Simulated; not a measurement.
**Co3W: density, localisation and related maps**

```xyz
8
Lattice="4.5913 0.0000 0.0000 0.0000 4.5913 0.0000 0.0000 0.0000 4.5913" Properties=species:S:1:pos:R:3 pbc="T T T"
Co    0.0000    2.2957    1.1478
Co    0.0000    2.2957    3.4435
Co    1.1478    0.0000    2.2957
Co    3.4435    0.0000    2.2957
Co    2.2957    3.4435    0.0000
Co    2.2957    1.1478    0.0000
W     0.0000    0.0000    0.0000
W     2.2957    2.2957    2.2957
```

Space group Pm-3n; started from the A15_223 prototype, which need not be the ambient phase; spin-polarised.

All numbers below come from DFT PBE, scalar-relativistic, plane waves, PAW.

The density is the valence pseudo-density of a PAW calculation; it isn't the true density close to the nuclei.

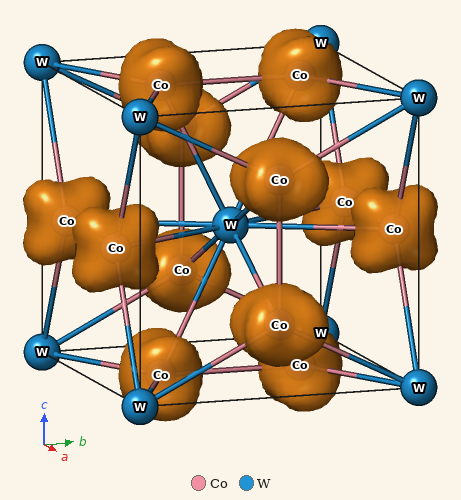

Figure 1. Isosurface of the spin density at +0.15 e/Å³ (orange), seen slightly off an axis. Sticks mark near contacts.

Question: Where is the spin, and how is it ordered?

Answer: The spin density sits on Co: +1.0 μB (×6) in one cell of 8 atoms, with smaller moments on W (up to −0.18 μB): parallel moments on the main sites in this solution. The cell of the calculation (8 atoms) carries 5.4 μB of net spin moment.

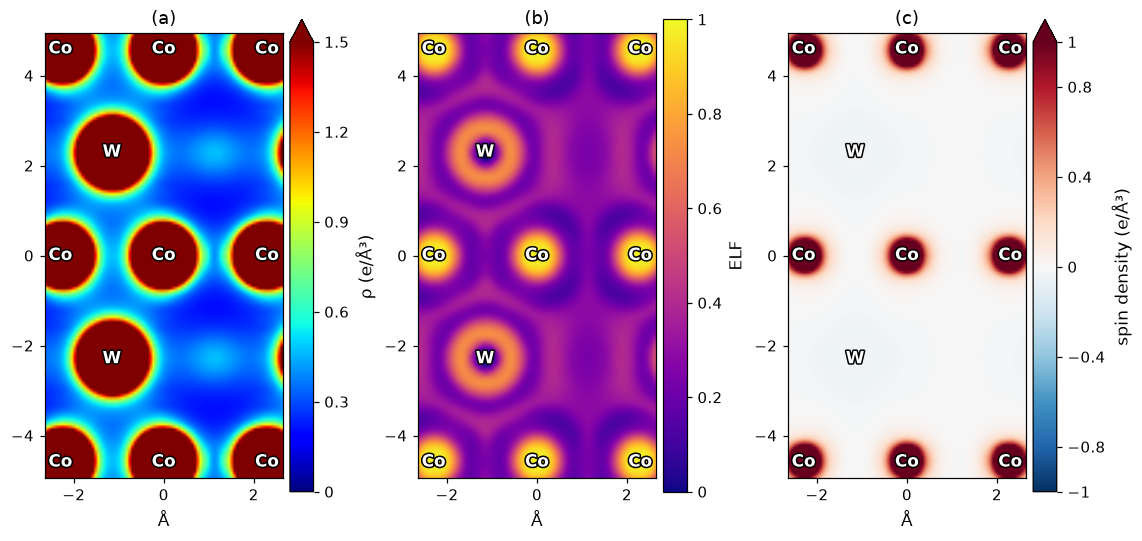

Figure 2. (a) valence charge density (pseudo); (b) ELF; (c) spin density (up minus down) on the (100) plane of the conventional cell.

Question: What do the fields say about this system?

Answer: Atoms in the plane: Co and W. Co–Co (2.30 Å): ρ at the midpoint is about 0.47 e/Å³; the ELF is about 0.25 at the midpoint: no localised pair shows between them. Co–W (2.57 Å): ρ at the midpoint is about 0.41 e/Å³; the ELF is about 0.35 at the midpoint. Between the atoms the lowest density in this plane is 0.21 e/Å³. The features right at Co and W lie inside the PAW spheres, where the map follows smoothed inner orbitals and isn't to be read closely.

Question: Metal or insulator at this level of theory?

Answer: It has no gap at the Fermi level at this level of theory.

Timing: the PBE cell relaxation behind this (8 atoms in its input) took 69 s on one thread of Intel Xeon 6975P-C (Granite Rapids), with a peak memory of 0.79 GiB. Command: `dft run input.yaml --threads 1 --pin off --max-ram 2560MiB --backend cpu --events-out ev --progress --plain --runs-dir out`. The host was shared, and the program was a development build.
